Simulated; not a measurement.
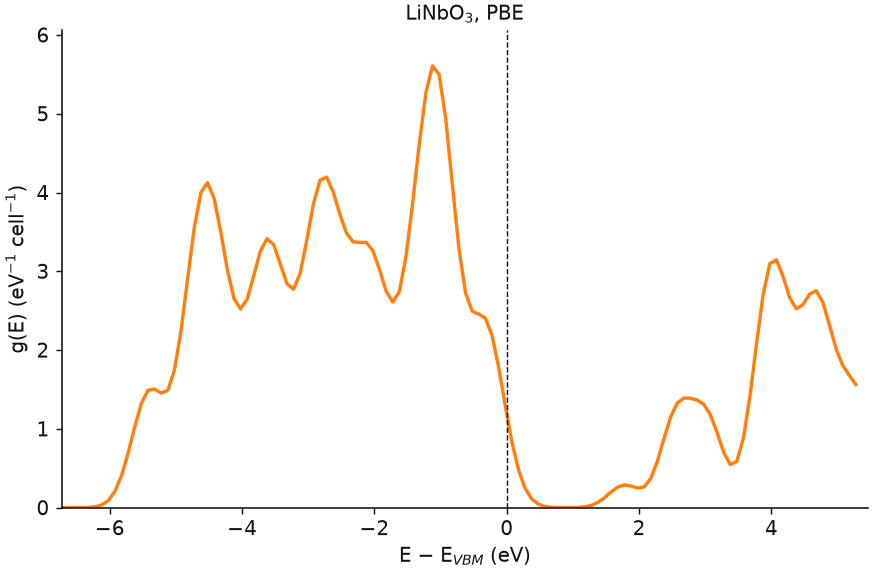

Density of states. Energies are counted from the top of the valence band. The DOS curve is built from the levels of the k mesh with Gaussians 0.55 eV wide, which also blur the band edges; ripples of that width can come from the mesh.

Calculation on cubic perovskite-type LiNbO3, space group Pm-3m (No. 221), 5 atoms in the cell, relaxed with r2SCAN; cubic a = 3.933 Å.

PBE, built-in PAW set, no spin polarisation, no spin-orbit coupling, 6×6×6 k mesh, 420 eV cutoff, Fermi-Dirac smearing of 0.02 eV.

Question: Is there a gap at the Fermi level, and how wide?

Answer: There is a gap; over the k points computed it is 1.74 eV (indirect; the smallest direct gap on the k mesh is 2.52 eV).

Question: Where is the tallest peak of the filled states in the window?

Answer: Within the window shown, the tallest peak of the filled states lies 1.1 eV under the valence-band top, at about 5.6 states per eV and cell.

LDA, GGA and most meta-GGA functionals understate gaps. The cell is at 3 GPa in this functional. The cell was built by a generator and needn't be a form met in nature.

Run time: the PBE band structure behind this (5 atoms in its input) took 1.6 s of wall time on 2 threads of AMD EPYC 7R13 (Zen 3). The command was `dft run input.yaml --threads 2 --pin off --max-ram 29491MiB --backend cpu --events-out ev --progress --plain --runs-dir out`. The host was shared, so the time is rough. The program was a development build.
